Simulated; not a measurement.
GaP

Input

```
crystal:
  lattice:
    - [0.0, 2.5513725536, 2.5513725536]
    - [2.5513725536, 0.0, 2.5513725536]
    - [2.5513725536, 2.5513725536, 0.0]
  atoms:
    - { symbol: Ga, position: [0.0, 0.0, 0.0] }
    - { symbol: P, position: [0.5, 0.5, 0.5] }
kpoints:
  mp_grid: { grid: [10, 10, 10] }
  band_path:
    path:
      - [0.0, 0.0, 0.0]
      - [0.5, 0.0, 0.5]
      - [0.625, 0.25, 0.625]
      - [0.375, 0.375, 0.75]
      - [0.5, 0.5, 0.5]
      - [0.5, 0.25, 0.75]
    npoints: 1
hamiltonian:
  xc: r2scan
  dispersion: rvv10
scf:
  occupations: { method: fermi_dirac, width: 0.03 }
  n_extra_bands: 4
output:
  forces: true
  stress: true
  eigenvalues: true
  write_density: true
  write_potential: true
  elf: true
  volumetric_format: npy
```

Run with:

```sh
dft run input.yaml --threads 2 --pin off --max-ram 20275MiB --backend cpu --events-out ev --progress --plain --runs-dir out
```

Below, planes, directions and counts refer to the conventional cell (a = 5.10 Å, b = 5.10 Å, c = 5.10 Å, α = 90.00°, β = 90.00°, γ = 90.00°).

Space group Fm-3m; a cell that goes back to a database of computed crystals (as listed there, or changed since), not necessarily the ambient phase; started from the LiH-225 prototype, which need not be the ambient phase.

Theory: DFT, r2SCAN+rVV10, plane waves, PAW.

In a PAW calculation such maps are meaningful between the atoms, not at the nuclei.

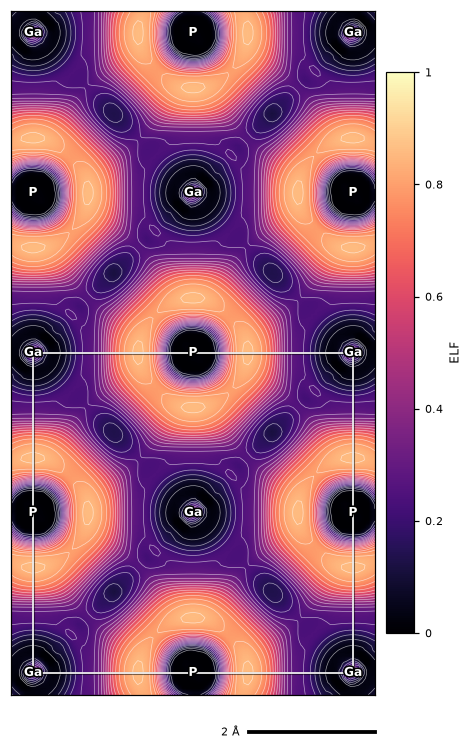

Figure 1. Electron localisation function on the (010) plane of the conventional cell.

Question: What does the map show?

Answer: Atoms in the plane: Ga and P.
Ga–P (2.55 Å): the ELF peaks at about 0.85 in the valence shell of P, 0.9 Å from its nucleus, and is about 0.65 at the midpoint.

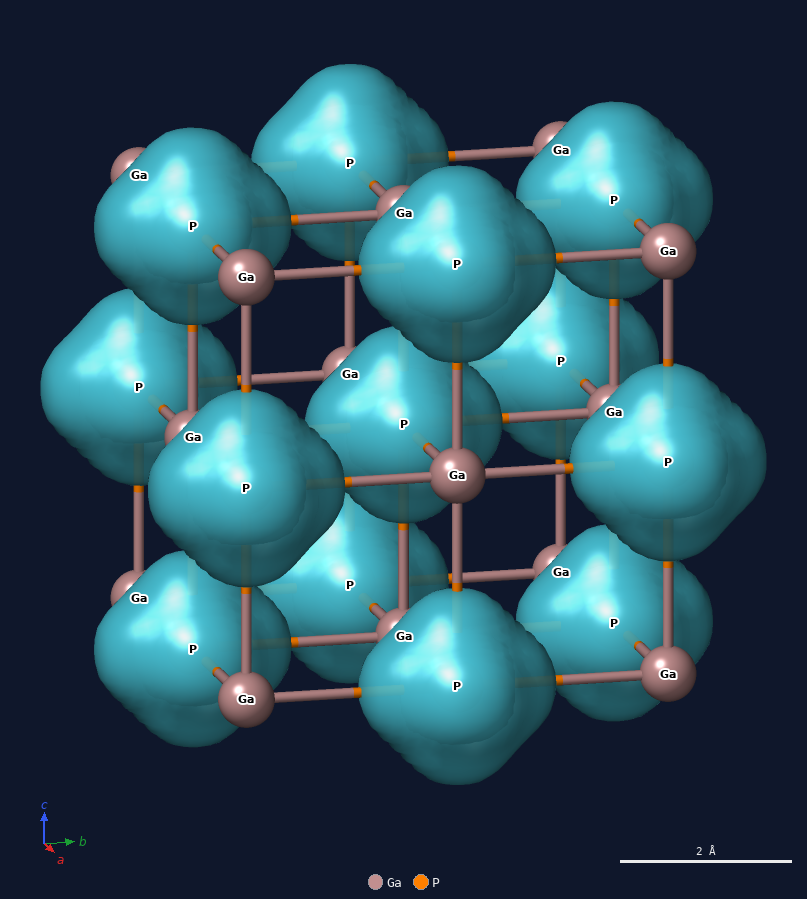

Figure 2. Isosurface of the ELF at 0.75 (cyan), seen slightly off an axis. Core shells and regions of very low density are left out. Sticks mark near contacts.

Question: What do the ELF domains correspond to?

Answer: The surface consists of four regions wrapped around P (the valence shell of each), counted in one cell of 8 atoms. Regions shared between cells count once.

Run time: the r2SCAN+rVV10 single point behind this (2 atoms in its input) took 2.7 s of wall time on 2 threads of AMD EPYC 7R13 (Zen 3), with a peak memory of 0.65 GiB. The host was shared, so the time is rough. The program was a development build.
